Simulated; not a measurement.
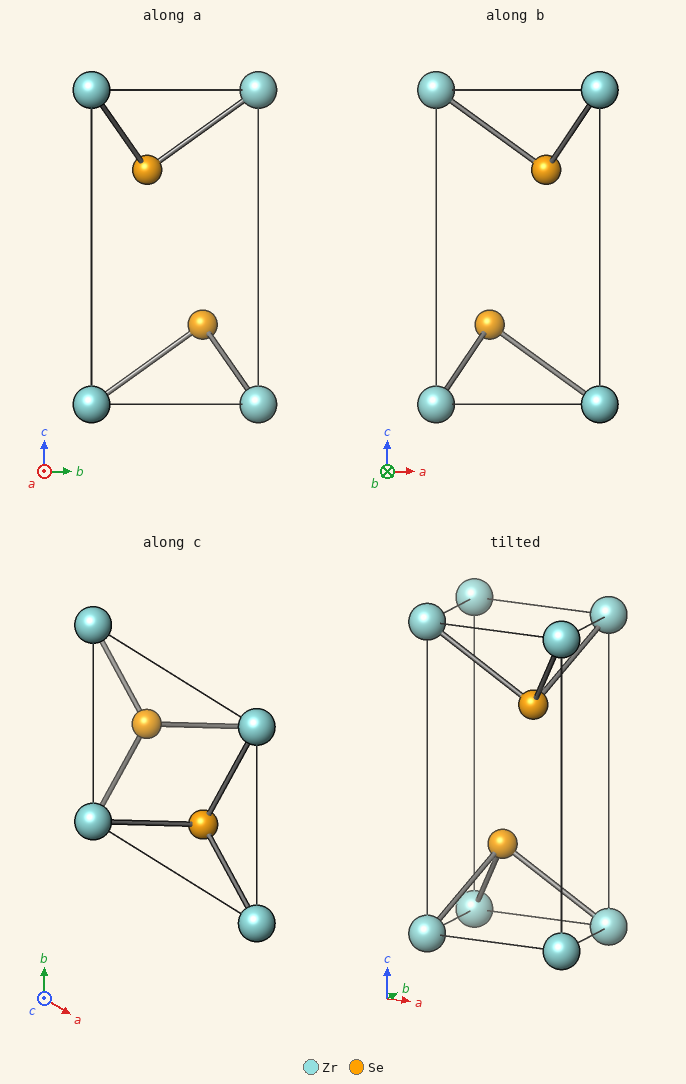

Ball-and-stick drawing of the structure, looking along the a axis, along the b axis, along the c axis and slightly off an axis. The unit cell is drawn as a box.

Lattice parameters: a = 3.789 Å, b = 3.862 Å, c = 6.180 Å, α = 90.00°, β = 90.00°, γ = 121.93°. Put a along x and b in the xy plane.

Write the structure as a POSCAR file, with free fractional coordinates to two decimals.

```
Zr Se
1.0
     3.789    0.000    0.000
    -2.043    3.278    0.000
     0.000    0.000    6.180
Zr Se
1 2
Direct
  0.00 0.00 0.00
  0.33 0.67 0.25
  0.67 0.33 0.75
```

The structure comes from a structure type filled with these elements by a generator (whether the compound takes this form wasn't checked). The cell was then strained or its atoms displaced on purpose. A calculation with the program used it as input.

Time and hardware: the PBE single point behind this (3 atoms in its input) took 14 s (wall time) on 4 threads (processor not recorded). The program was a development build.
